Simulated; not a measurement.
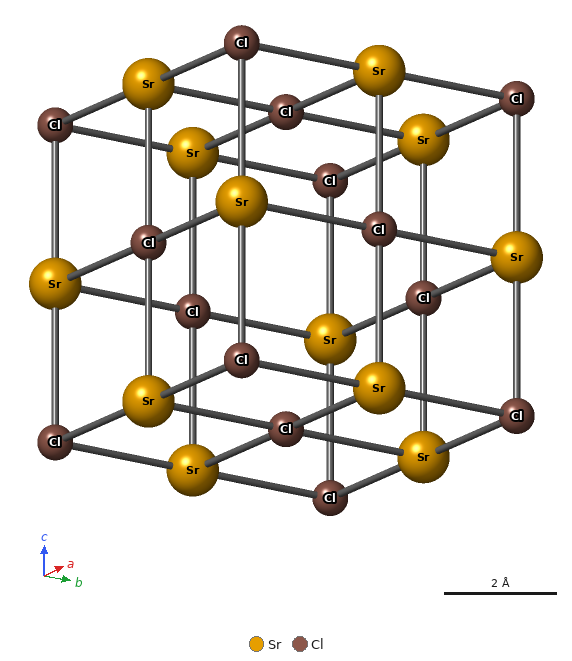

Lattice vibrations of crystalline Sr₃Cl₄ (a generated structure), space group Pm-3m (No. 221), at the zone centre. The picture is a ball-and-stick view of the cell of the calculation, seen from a free direction.

All numbers below come from an electronic-structure code, DFT PBE, scalar-relativistic, plane waves, PAW.

The input:
```yaml
crystal:
  lattice:
    - [5.9764201968, 0.0, 0.0]
    - [0.0, 5.9764201968, 0.0]
    - [0.0, 0.0, 5.9764201968]
  atoms:
    - { symbol: Sr, position: [0.5, 0.0, 0.0] }
    - { symbol: Sr, position: [0.0, 0.5, 0.0] }
    - { symbol: Sr, position: [0.0, 0.0, 0.5] }
    - { symbol: Cl, position: [0.0, 0.5, 0.5] }
    - { symbol: Cl, position: [0.5, 0.0, 0.5] }
    - { symbol: Cl, position: [0.5, 0.5, 0.0] }
    - { symbol: Cl, position: [0.0, 0.0, 0.0] }
basis:
  ecutwfc: 420
kpoints:
  mp_grid: { grid: [6, 6, 6] }
hamiltonian:
  xc: pbe
scf:
  occupations: { method: fermi_dirac, width: 0.15 }
output:
  eigenvalues: true
phonons:
  method: dfpt
  eigenvectors: true
```

Launched with:
```bash
dft run input.yaml --threads 1 --pin off --max-ram 2048MiB --backend cpu --events-out ev --progress --plain --runs-dir out
```

The frequencies depend somewhat on the k-mesh and the smearing.

### Which optical modes does it have, at what frequencies, and is it stable there?

The calculation's cell holds 7 atoms, so there are 18 optical modes, in 6 levels. The optical modes span 2T₂u + 4T₁u. No level is unstable.

```csv
level,symmetry,frequency (cm⁻¹),activity
1,T₂u,62,silent
2,T₁u,67,infrared-active
3,T₁u,86,infrared-active
4,T₁u,170,infrared-active
5,T₂u,175,silent
6,T₁u,192,infrared-active
```

In this calculation the crystal has no gap, so free carriers would screen its infrared response.

The displacement patterns (one member of each degenerate set):

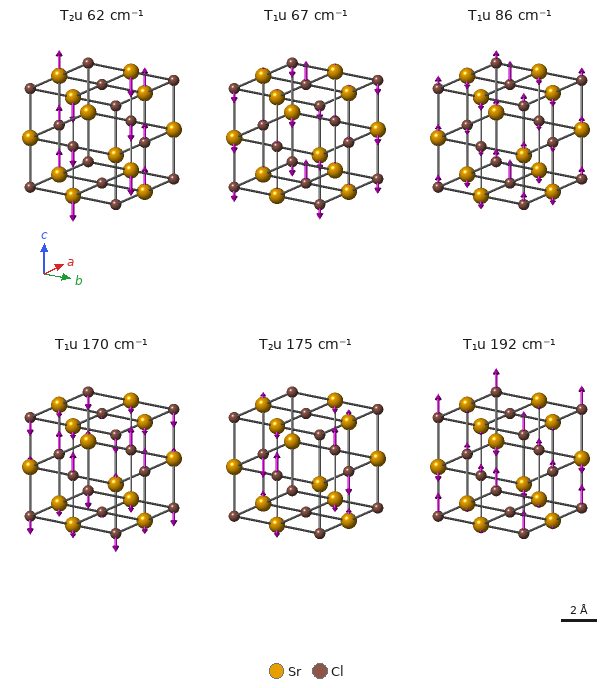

The PBE phonon run behind this took 8.5 min on one thread of Arm Neoverse V2, with a peak memory of 1.6 GiB. The host was shared, and the program was a development build.
